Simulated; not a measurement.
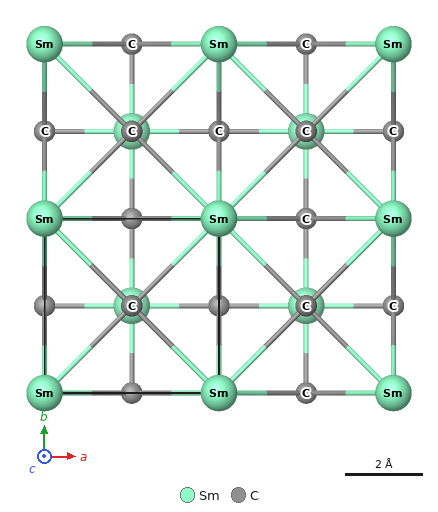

Starting structure of a crystal of Sm$_{2}$C$_{3}$ (a generated structure, set up in Pm-3m) (coarse preliminary run). A ball-and-stick model of the cell of the calculation, repeated 2 × 2 × 1 with one cell outlined, seen along the c axis.

Computed with an electronic-structure code, DFT PBE, scalar-relativistic, plane waves, PAW; 4f electrons in the core of a trivalent norm-conserving potential.

The input:
```yaml
crystal:
  lattice:
    - [4.55236648, 0.0, 0.0]
    - [0.0, 4.55236648, 0.0]
    - [0.0, 0.0, 4.55236648]
  atoms:
    - { symbol: Sm, position: [0.5, 0.5, 0.5] }
    - { symbol: Sm, position: [0.0, 0.0, 0.0] }
    - { symbol: C, position: [0.0, 0.5, 0.5] }
    - { symbol: C, position: [0.5, 0.0, 0.5] }
    - { symbol: C, position: [0.5, 0.5, 0.0] }
basis:
  ecutwfc: 690
kpoints:
  mp_grid: { grid: [4, 4, 4] }
hamiltonian:
  xc: pbe
  pseudopotentials:
    kind: paw
    paw: { Sm: "pseudopotentials/pbe/nc/lanthanide_3plus/Sm.nc.paw" }
scf:
  occupations: { method: gaussian, width: 0.1 }
  lower_state_search: "off"
output:
  forces: true
  stress: true
  eigenvalues: true
relax:
  adjacent_minimum: "off"
  f_tol: 0.04
  max_steps: 70
  cell: { stress_tol: 0.4 }
```

Launched with:
```bash
dft run input.yaml --threads 1 --pin off --max-ram 2560MiB --backend cpu --events-out ev --progress --plain --runs-dir out
```

Question: What does the optimiser find from here?

Answer: The energy falls by 5.7 meV per atom in 1 accepted move (2 points after the start). All forces vanish by symmetry, so only the cell relaxes. The pressure goes from −2.46 to 0.33 GPa. The SCF was repeated once at an unchanged geometry on a basis and grid sized afresh for the cell, which shifted the energy by less than 0.05 meV per atom at most. The atoms keep their places relative to the cell (all moves are under 0.005 Å). Cell: a = b = c 4.552 → 4.485 Å (−1.5 %). Volume −4.4 %. Near-neighbour distances that change, for instance: Sm2–C3 3.219 → 3.171 Å, Sm1–C3 2.276 → 2.243 Å. The space group stays Pm-3m (No. 221).

The structure at the end:

```
Sm C
1.0
     4.48517    0.00000    0.00000
     0.00000    4.48517    0.00000
     0.00000    0.00000    4.48517
Sm C
2 3
Cartesian
  2.2426 2.2426 2.2426
  0.0000 0.0000 0.0000
  0.0000 2.2426 2.2426
  2.2426 0.0000 2.2426
  2.2426 2.2426 0.0000
```

The end point in the same view:

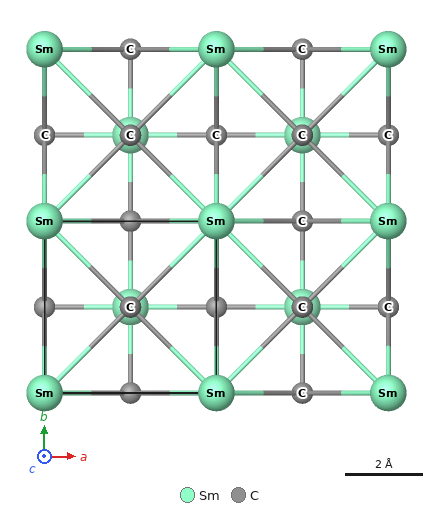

The PBE cell relaxation behind this (5 atoms in its input) needed 20 s of wall time on one thread of Intel Xeon at 2.5 GHz (Skylake/Cascade Lake), with a peak memory of 0.38 GiB. The host was shared with other jobs. The program was a development build.
